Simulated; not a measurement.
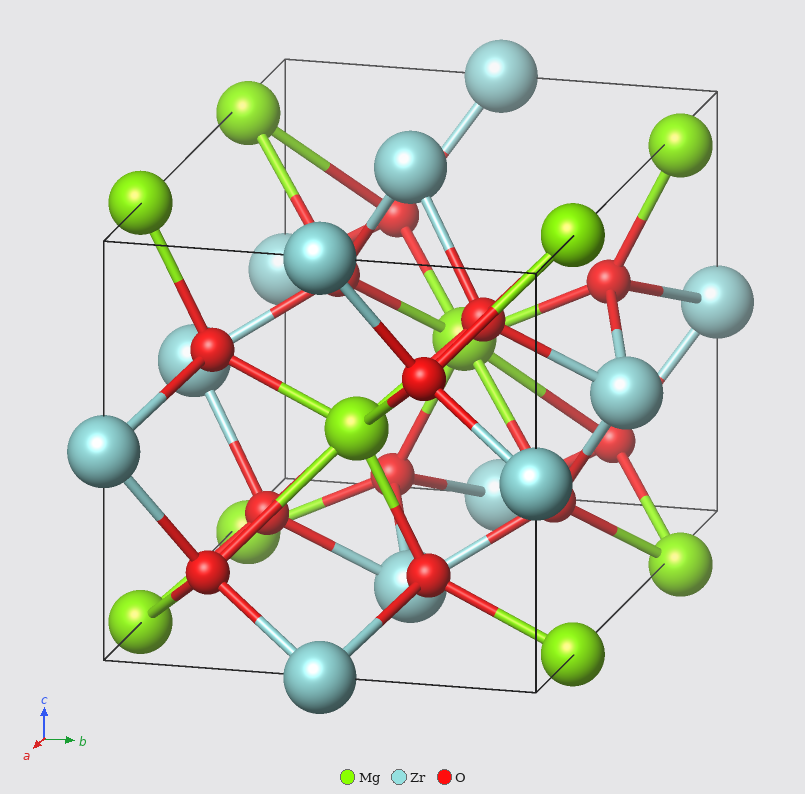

We look at a ball-and-stick model of the crystal slightly off an axis. The lines enclose the conventional unit cell; boundary atoms appear with their images. Cell: a = 8.28 Å, b = 5.39 Å, c = 5.25 Å, α = 90.00°, β = 90.00°, γ = 90.00°.

Starting structure: a structure type filled with these elements by a generator (whether the compound takes this form wasn't checked). Earlier steps of the study may have refined or changed the cell and positions. An electronic-structure calculation with the program was run on it.

Q: In words:

A: The structure is one of MgZrO$_{3}$. The space group is Ama2 (No. 40); the lattice is base-centred orthorhombic. The cell comprises 4 formula units: 4 Mg, 4 Zr, 12 O. Each Mg atom is coordinated by six O at about 2.0 to 2.5 Å. The neighbours of Zr are six O in a distorted trigonal prismatic arrangement at about 2.0 to 2.3 Å. Each O has two Mg and two Zr (about 2.0 to 2.5 Å to Mg, 2.0 to 2.3 Å to Zr). Some metal-metal contacts may not be counted. The bonds build a three-dimensional framework.

Method: DFT r2SCAN, scalar-relativistic, plane waves, PAW; plane-wave cutoff 500 eV, k-points about 0.28 Å⁻¹ apart, Gaussian smearing of 0.02 eV, no spin polarisation.

Q: What does the calculation say: metal or gapped?

A: An insulator at this level, with a gap of 4.09 eV, indirect.

Q: Predict the Bader charges.

A: Mg +1.75 e; Zr +2.62 e; O -1.55 to -1.42 e.

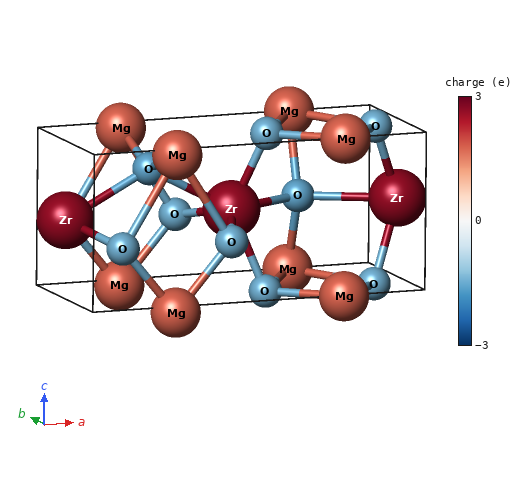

The atoms coloured by those charges. The run's cell of 10 atoms is drawn, so axes and origin can differ from the first picture.

Q: Is the structure relaxed at this level of theory?

A: No. The largest force is 0.04 eV/Å, on O. The pressure is -3.8 GPa, so the cell would contract.

The r2SCAN single point behind this (10 atoms in its input) needed 2.7 min of wall time on one thread of AMD EPYC 9R45 (Zen 5), with a peak memory of 1.2 GiB. The command was `dft run input.yaml --threads 1 --pin off --max-ram 2560MiB --backend cpu --events-out ev --progress --plain --runs-dir out`. The host was shared with other jobs. The program was a development build.
